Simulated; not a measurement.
**Geometry relaxation, with input and output: Al (part 1 of 2)**

The run: geometry relaxation of Al (6 atoms in the cell). Method and program: DFT PBE, scalar-relativistic, plane waves, PAW, no spin polarisation.

The structure was made by a generator, so it may or may not be a known phase. Figures and captions count atoms from 1; the log counts them from 0 in places.

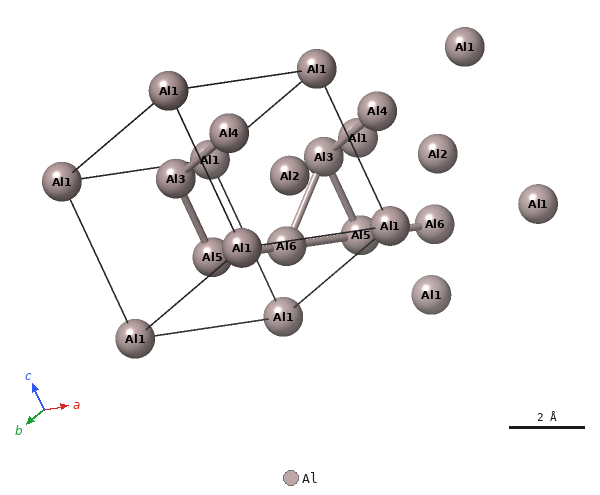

Fig. 1: The structure as given in the input (ball-and-stick view of the cell of the calculation, repeated 2 × 1 × 1, seen at an oblique angle; atoms are numbered from 1 in the order of the input).

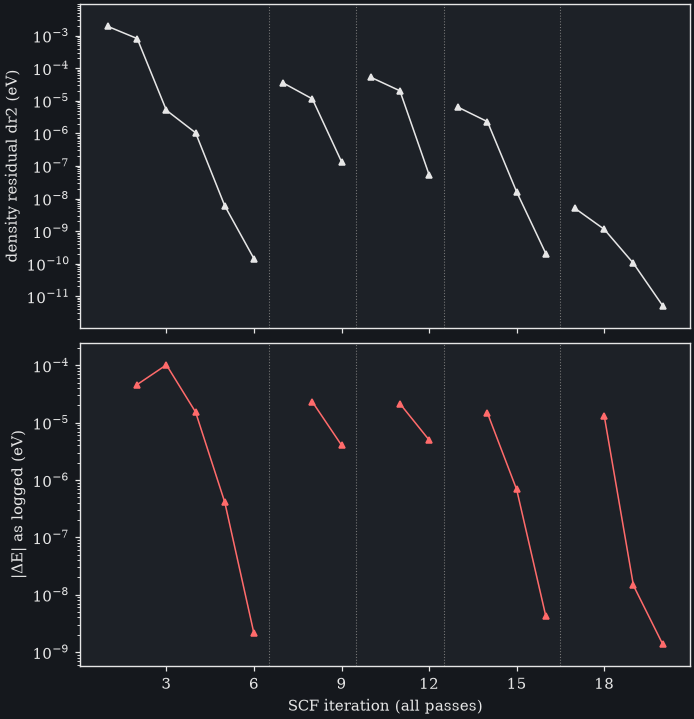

Fig. 2: Convergence of the self-consistent field: density residual dr2 and size of the energy change against the SCF iteration. The dotted lines part the SCF passes of the relaxation: geometry steps, rejected trials and re-solves on a re-selected basis. The 5 passes take 3 to 6 iterations each, 20 in all.

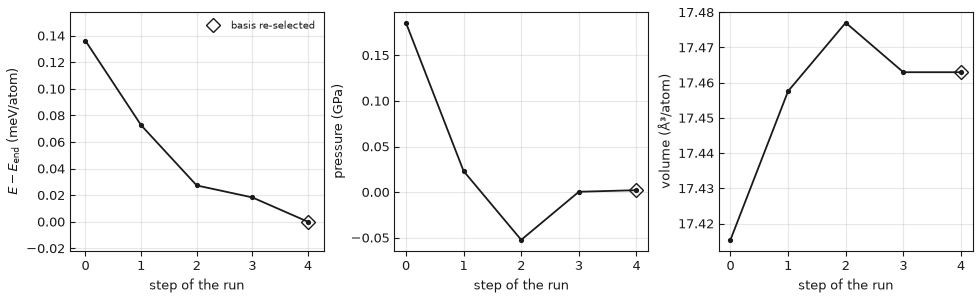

Fig. 3: Progress of the relaxation, step by step (the first geometry is step 0 here and step 1 in the log).

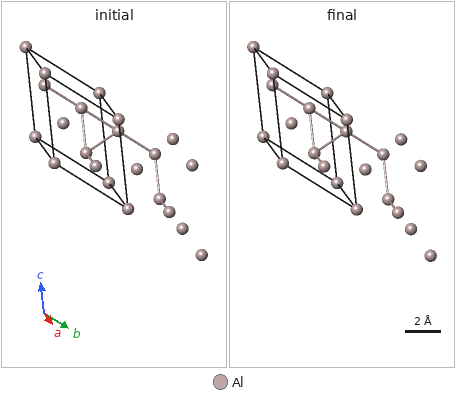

Fig. 4: Before (left) and after (right) the relaxation, at one scale (ball-and-stick view of the cell of the calculation, repeated 1 × 2 × 1, seen slightly off an axis). No atom moves by more than 0.005 Å relative to the cell. Cell: a = b = c 5.279 → 5.292 Å (+0.2 %), α 119.7° → 120.0°, β 119.7° → 120.0°, γ 90.5° → 90.0°. Volume +0.3 %. Among the contacts that change: Al3–Al4 2.639 → 2.646 Å, Al3–Al6 2.652 → 2.646 Å. The space group (tolerance 0.01 Å) goes from I4_1/amd (No. 141) to Fd-3m (No. 227). The energy falls by 0.1 meV per atom in 3 geometry steps. All forces vanish by symmetry, so only the cell relaxes. The pressure goes from 0.19 to 0.00 GPa. A last SCF at the same geometry on a re-selected plane-wave basis shifts the energy by next to nothing (0.0 meV per atom). (Atoms are counted from 1 in the order of the input.)

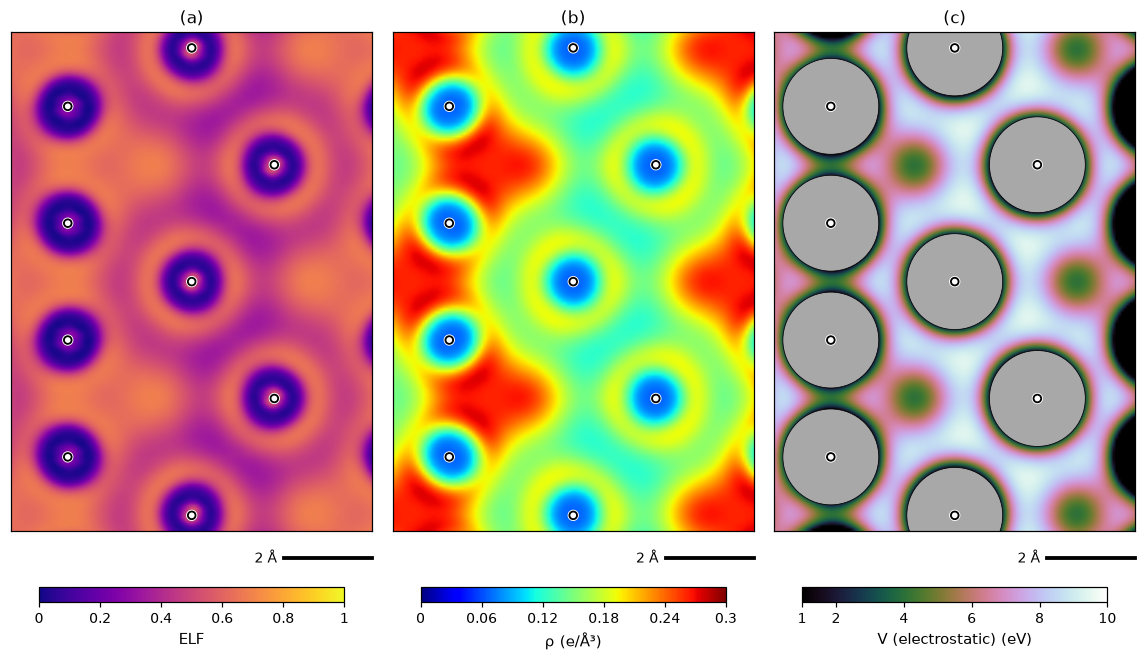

Fig. 5: (a) electron localisation function; (b) valence charge density (pseudo); (c) electrostatic potential (local pseudopotential plus Hartree) felt by an electron on the (11̄0) plane of the conventional cell. Circles mark the nuclei in the plane (Al). Grey discs, where drawn, cover atomic cores. The plane passes through Al nuclei. Al–Al (2.65 Å): the density is about 0.26 e/Å³ at the midpoint; the ELF peaks at about 0.70 between the atoms. Away from the nuclei the density in this plane falls to 0.12 e/Å³ at its lowest. Outside the cores the potential energy rises away from the atoms and is highest about 1.9 Å from the nearest atoms; outside the discs it spans about 8 eV, and its zero is arbitrary. The plotted fields are those of the smooth pseudo-waves, so they aren't physical inside the PAW spheres.

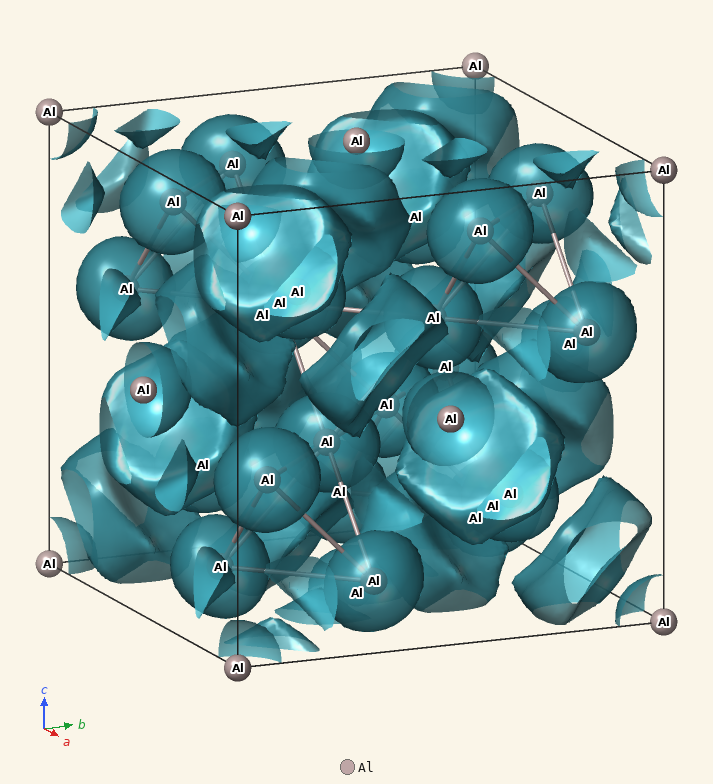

Fig. 6: Isosurface of the electron localisation function at 0.45 (cyan), seen slightly off an axis. Core shells and regions of very low density are left out. Sticks mark near contacts. The outline is the cell set on symmetry axes. Values along some short contacts: Al–Al (2.65 Å): the ELF peaks at about 0.70 between the atoms.

The input that produced these results follows, with the program's output.

## The input
```yaml
crystal:
  lattice:
    - [-2.6517336691, 2.6517336691, 3.7150439077]
    - [2.6517336691, -2.6517336691, 3.7150439077]
    - [2.6517336691, 2.6517336691, -3.7150439077]
  atoms:
    - { symbol: Al, position: [0.0, 0.0, 0.0] }
    - { symbol: Al, position: [0.75, 0.25, 0.5] }
    - { symbol: Al, position: [0.375, 0.625, 0.75] }
    - { symbol: Al, position: [0.375, 0.125, 0.75] }
    - { symbol: Al, position: [0.375, 0.625, 0.25] }
    - { symbol: Al, position: [0.875, 0.625, 0.25] }
basis:
  ecutwfc: 420
kpoints:
  mp_grid: { grid: [10, 10, 10] }
hamiltonian:
  xc: pbe
scf:
  occupations: { method: gaussian, width: 0.1 }
output:
  forces: true
  stress: true
  eigenvalues: true
  write_density: true
  write_potential: true
  elf: true
  volumetric_format: npy
relax:
  adjacent_minimum: "off"
  f_tol: 0.01
  max_steps: 80
  cell: { stress_tol: 0.05 }
```

Run as:
```bash
dft run input.yaml --threads 1 --pin off --max-ram 2560MiB --backend cpu --events-out ev --progress --plain --runs-dir out
```

## Output
```
Engine: dft, x86_64-unknown-linux-gnu
Pseudopotentials: kind: paw
Pseudopotential: Al, paw, valence charge 3, recommended cutoff 420 eV (normal), Al.paw
Functional definition: PBE
  parameter kappa = 0.804
  parameter beta = 0.06672455060314922
  exchange = pbe_x(kappa = kappa, mu = beta*pi^2/3)
  correlation = pbe_c(beta = beta)
Crystal: 6 atoms, lattice volume = 104.492 Å³
Basis set: ecut = 420 eV, 2069 PW (Γ), exchange–correlation on 72×72×72 points (8 copies of the dense FFT grid, shifted against one another)
Bands: 15, of which v1, the nominal top of the filled ones, is band 9 counted from 1 (8 counted from 0)
Symmetry: 16 space group operations
Space group: I41/amd (ITA 141), of the structure as read, at distance tolerance 4.7e-5 Å
k-points: 102 of 1000
Non-local potential: Al, projectors of the file, l = 0: 2, l = 1: 2, l = 2: 1
PAW form: soft (Blöchl's): semilocal exchange-correlation on the pseudo side does not see the compensation charge
PAW one-centre angular grid: Al, 110 points (default); XC on 64 Gauss nodes
Initial density: superposition of atomic densities (neutral atoms: chi_scale 0, normalization atom), corrected by the library's trained network
Initial wavefunctions: pseudopotential atomic-orbital guess
Functional: x = pbe(κ = 0.804, μ = 0.2195149727645171), c = pbe(β = 0.06672455060314922)
SCF iter   1: F=—  HF=-3224.069621 eV  |F-HF|=—  |Δ(HF+E_count)|=         —  Δρ=1.32e-3  dr2=1.90e-3  ethr=1.77e-3  ⟨swp⟩=8.1  Hψ=25131  notcnv=0  defer=108
automatic band count: the SCF goes on with 21 bands, as 15 were too few: the levels above may hold too much charge
preconditioner: auto → Kerker (q_TF=auto, 2.035 Å⁻¹)  [metal: Δε(μ)=0.042 eV  Ē_g=8.479 eV  σ=0.100 eV  W_gap=0.23  n_scr=14 (ndim 8)  ℏωp=15.4 eV  f_vac=0.000  D(μ)=1.95/eV (n_scr^D=14)]
SCF iter   2: F=—  HF=-3224.069574 eV  |F-HF|=—  |Δ(HF+E_count)|=   4.63e-5  Δρ=8.77e-4  dr2=8.09e-4  ethr=1.06e-5  ⟨swp⟩=1.5  Hψ=3064  notcnv=0  defer=137
SCF iter   3: F=—  HF=-3224.069472 eV  |F-HF|=—  |Δ(HF+E_count)|=   1.02e-4  Δρ=5.86e-5  dr2=5.10e-6  ethr=4.50e-6  ⟨swp⟩=1.8  Hψ=2213  notcnv=0  defer=137
SCF iter   4: F=—  HF=-3224.069457 eV  |F-HF|=—  |Δ(HF+E_count)|=   1.53e-5  Δρ=2.66e-5  dr2=1.04e-6  ethr=2.83e-8  ⟨swp⟩=2.2  Hψ=2546  notcnv=0  defer=137
iter 5 did not close the SCF: its close was put off for the readings that it lacked (scf_convergence_deferred on its scf_iter line)
SCF iter   5: F=-3224.069456 eV  HF=-3224.069456 eV  |F-HF|=2.54e-9  |Δ(HF+E_count)|=   4.09e-7  Δρ=2.29e-6  dr2=5.98e-9  ethr=5.80e-9  ⟨swp⟩=2.0  Hψ=2501  notcnv=0  defer=137
SCF iter   6: F=-3224.069456 eV  HF=-3224.069456 eV  |F-HF|=1.32e-11  |Δ(HF+E_count)|=   2.10e-9  Δρ=4.50e-7  dr2=1.43e-10  ethr=3.32e-11  ⟨swp⟩=8.9  Hψ=12674  notcnv=0
SCF 1 converged in 6 iterations: F = -3224.069456 eV  dr2 = 1.43e-10
  greatest PAW one-centre occupation: 0.461 electrons in one spin orbital (limit 2), on the Al atom at site 3 (counted from 0), in its partial waves of l = 0
relax step   1: F+E_penalty+E_count = -3224.06945640 eV  Δ(F+E_penalty+E_count) = +0.000e0 eV  max|allowed force component| = 1.446e-18 eV/Å  Δτ_max = 0.0000 Å  P = +0.186 GPa  Ω = 104.492 Å³  (6 SCF iters, dr2 threshold 1.00e-7 eV, accepted)
Crystal: 6 atoms, lattice volume = 104.746 Å³
Basis set: ecut = 420 eV, 2085 PW (Γ), exchange–correlation on 72×72×72 points (8 copies of the dense FFT grid, shifted against one another)
Bands: 21, of which v1, the nominal top of the filled ones, is band 9 counted from 1 (8 counted from 0)
Initial density: handed on by an earlier stage of this run
Initial wavefunctions: those handed on with the density
iter 1 solved again at ethr=1.82e-7 eV; its pass at ethr=3.10e-3 eV (dr2=3.27e-5 eV) is discarded
SCF iter   1: F=—  HF=-3224.069864 eV  |F-HF|=—  |Δ(HF+E_count)|=         —  Δρ=1.38e-4  dr2=3.52e-5  ethr=1.82e-7  ⟨swp⟩=2.5  Hψ=11837  notcnv=0
preconditioner: auto → Kerker (q_TF=auto, 2.034 Å⁻¹)  [metal: Δε(μ)=0.013 eV  Ē_g=8.461 eV  σ=0.100 eV  W_gap=0.08  n_scr=14 (ndim 8)  ℏωp=15.4 eV  f_vac=0.000  D(μ)=1.95/eV (n_scr^D=14)]
SCF iter   2: F=—  HF=-3224.069841 eV  |F-HF|=—  |Δ(HF+E_count)|=   2.31e-5  Δρ=8.32e-5  dr2=1.14e-5  ethr=1.82e-7  ⟨swp⟩=1.0  Hψ=2142  notcnv=0
SCF iter   3: F=-3224.069837 eV  HF=-3224.069837 eV  |F-HF|=5.43e-8  |Δ(HF+E_count)|=   4.05e-6  Δρ=1.07e-5  dr2=1.35e-7  ethr=1.99e-9  ⟨swp⟩=9.0  Hψ=13052  notcnv=0
SCF 2 converged in 3 iterations: F = -3224.069837 eV  dr2 = 1.35e-7
relax step   2: F+E_penalty+E_count = -3224.06983652 eV  Δ(F+E_penalty+E_count) = -3.801e-4 eV  max|allowed force component| = 4.698e-19 eV/Å  Δτ_max = 0.0000 Å  P = +0.023 GPa  Ω = 104.746 Å³  energy of the carried Pulay correction = -7.274e-5 eV  (3 SCF iters, dr2 threshold 3.58e-7 eV, accepted)
Crystal: 6 atoms, lattice volume = 104.862 Å³
iter 1 solved again at ethr=2.85e-7 eV; its pass at ethr=3.10e-3 eV (dr2=5.13e-5 eV) is discarded
```

The PBE cell relaxation behind this (6 atoms in its input) took 52 s of wall time on one thread of AMD EPYC 7R43 (Zen 3), with a peak memory of 0.56 GiB. The host was shared, so the time is rough. The program was a development build.
